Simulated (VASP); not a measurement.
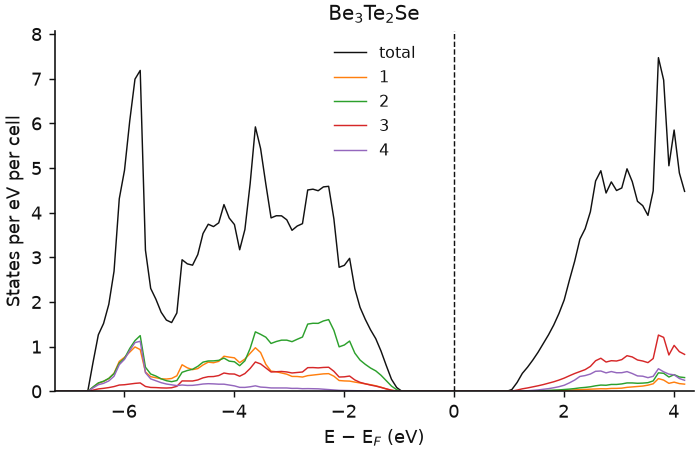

Density of states. Energies are counted from the Fermi level. The partial curves are projected inside the PAW spheres; the rest of the total lies in parts that aren't drawn and between the spheres.

Structure: Be₃Te₂Se, space group Imm2, 6 atoms in the primitive cell; a = 6.75 Å, b = 6.75 Å, c = 6.75 Å, α = 146.41°, β = 59.95°, γ = 131.89°.

Computed with VASP 6.6.1: PBE, VASP PAW PBE potentials, release 64 (Be, Te, Se), no spin polarisation, no spin-orbit coupling, 8×8×8 k mesh in the self-consistent step, 520 eV cutoff.

> The numbered curves are projections. Which is which? The candidates: Be p, Be s, Se p, Te p.

1 is Se p; 2 is Te p; 3 is Be p; 4 is Be s.

> Is there a gap at the Fermi level, and how wide?

There is a gap; over the k points computed it is 1.94 eV.

The density of states was taken on a 12×12×12 mesh with the tetrahedron method. Spin-orbit coupling is left out, which matters for Te and Se. LDA, GGA and most meta-GGA functionals understate gaps. The cell was built by a generator and needn't be a form met in nature.

Time and hardware: the VASP run behind this (6 atoms in its input) took 2.8 min on 8 MPI ranks of Intel Xeon Platinum 8559C (Emerald Rapids). The command was `mpirun -np 8 vasp_std > vasp.out`. The host was shared, so the time is rough.
